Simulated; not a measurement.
Given this structure, the input geometry of an electronic-structure calculation (not necessarily at equilibrium); the starting structure was generated, so it need not be a known form of this composition, written in its standard cell:

```
Th P
1.0
     6.43786    0.00000    0.00000
     0.00000    6.43786    0.00000
     0.00000    0.00000    6.43786
Th P
4 4
Direct
  0.00000 0.00000 0.00000
  0.00000 0.50000 0.50000
  0.50000 0.00000 0.50000
  0.50000 0.50000 0.00000
  0.25000 0.25000 0.75000
  0.25000 0.75000 0.25000
  0.75000 0.25000 0.25000
  0.75000 0.75000 0.75000
```

What does the kinematic electron diffraction pattern along [221] look like at 120 kV (B = 0.3 Å²)?

The spots form a centred rectangular net whose two shortest vectors correspond to d = 2.28 Å and 1.44 Å, 71.6° apart. They are -2 2 0 and -2 0 4. The pattern has symmetry 2mm. The lattice centring (F) removes all reflections that break h + k = 2n, h + l = 2n.

Strongest reflections with d > 0.80 Å, one of each family (|F|² from tabulated Gaussian fits of the electron scattering factors, times a small damping for the curvature of the Ewald sphere):

| hkl | d (Å) | I (strongest = 100) |
| --- | --- | --- |
| 2 -2 0 | 2.276 | 100 |
| 4 -4 0 | 1.138 | 19 |
| 2 0 -4 | 1.440 | 12 |
| 4 -2 -4 | 1.073 | 6 |

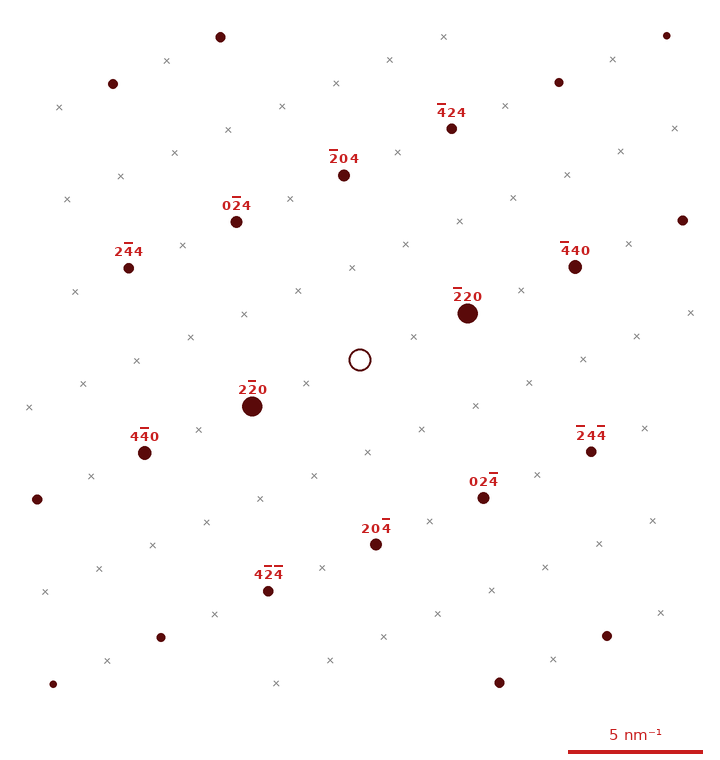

Calculated pattern, seen from the source side with [221] pointing towards the source; crosses mark the places of extinct reflections.
